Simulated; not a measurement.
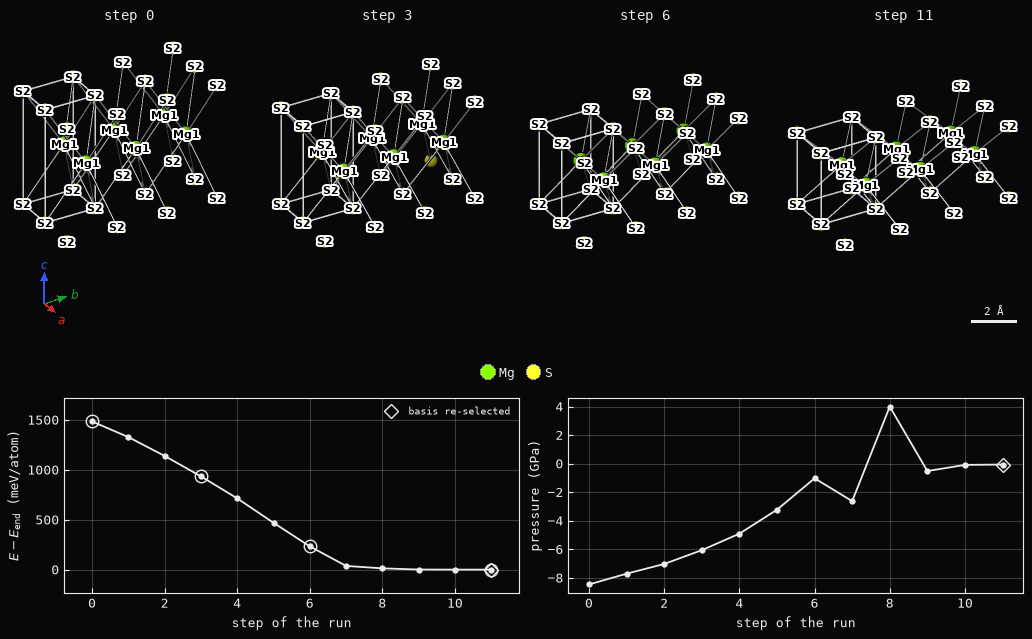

Frames of a relaxation of crystalline MgS (a generated structure, set up in P-6m2) (coarse preliminary run), marked on the history of the run. A ball-and-stick model of the cell of the calculation, repeated 2 × 3 × 1 with one cell outlined, seen slightly off an axis.

All numbers below come from an electronic-structure code, DFT PBE, scalar-relativistic, plane waves, PAW. Set-up: plane-wave cutoff 420 eV; k-point mesh 6 × 6 × 4; occupations gaussian; smearing width 0.1 eV; no spin polarisation; cell and atoms relaxed; force threshold 0.04 eV/Å; at most 70 steps.

Question: Describe the path.

Answer: Over 10 accepted moves (11 points after the start) the energy falls by 1484 meV per atom. All forces vanish by symmetry, so only the cell relaxes. Pressure: −8.47 GPa at the start and −0.07 GPa at the end. At 1 point the geometry stayed and the basis and grid were re-selected for the new cell (energy shift of 0.1 meV per atom at most each time). The atoms keep their places relative to the cell (all moves are under 0.005 Å). The volume changes by −25.2 %, with a = b 3.316 → 3.612 Å (+8.9 %), c 5.258 → 3.315 Å (−36.9 %). Among the contacts that change: Mg1–S2 3.252 → 2.664 Å. The space group stays P-6m2 (No. 187). Energy changes below include the shifts from bases selected anew. From step 0 to 3: volume −15.1 %, energy −550 meV per atom. From step 3 to 6: volume −12.1 %, energy −701 meV per atom. From step 6 to 11: volume +0.2 %, energy −233 meV per atom.

Timing: the PBE cell relaxation behind this (2 atoms in its input) needed 36 s of wall time on one thread of Intel Xeon at 2.5 GHz (Skylake/Cascade Lake), with a peak memory of 0.32 GiB. Command: `dft run input.yaml --threads 1 --pin off --max-ram 2560MiB --backend cpu --events-out ev --progress --plain --runs-dir out`. The host was shared, and the program was a development build.
